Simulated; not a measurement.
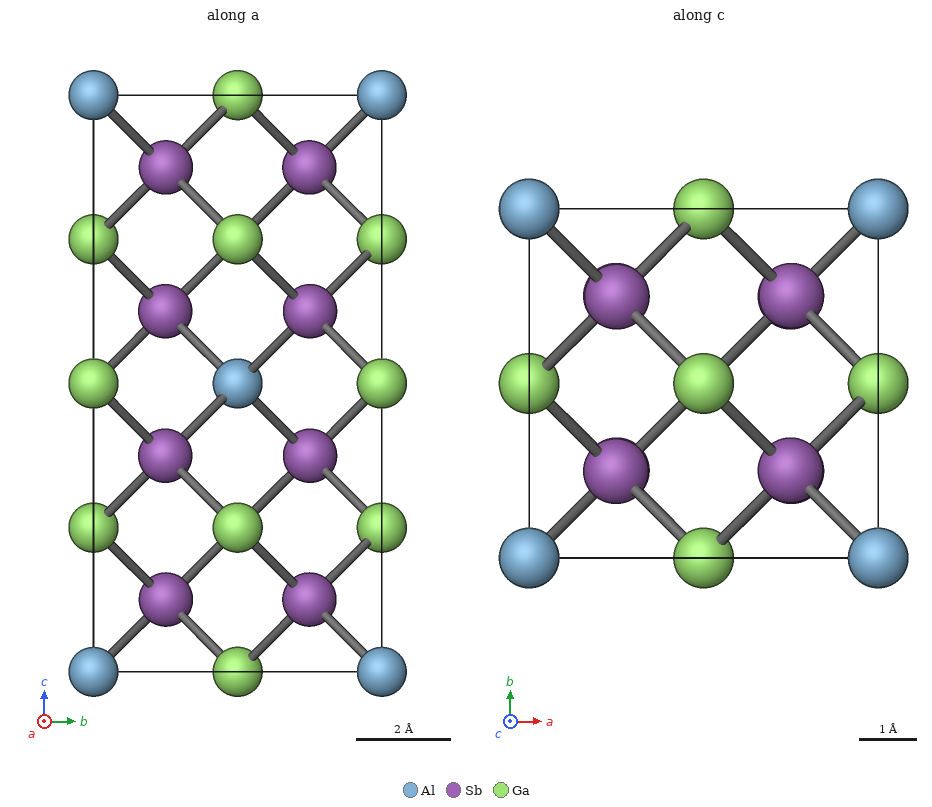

View along the a axis and along the c axis, drawn as a ball-and-stick model. Lines trace the edges of the conventional unit cell.

AlGa₃Sb₄, space group I-42m (No. 121), a = 6.15 Å, b = 6.15 Å, c = 12.29 Å, α = 90.00°, β = 90.00°, γ = 90.00°.

Level of theory and settings: difference of finished runs, DFT, HSE06, plane waves, PAW, wavefunction cutoff 420 eV.

**Classify it as metallic or gapped, with the value.**

A semiconductor at this level, with a gap of 1.03 eV.

Source of the structure: a structure type filled with these elements by a generator (whether the compound takes this form wasn't checked). Earlier steps of the study, as a rule a relaxation of our own, may have changed the cell and positions, so they can lie some per cent off the listed ones. It went into a calculation with the program.
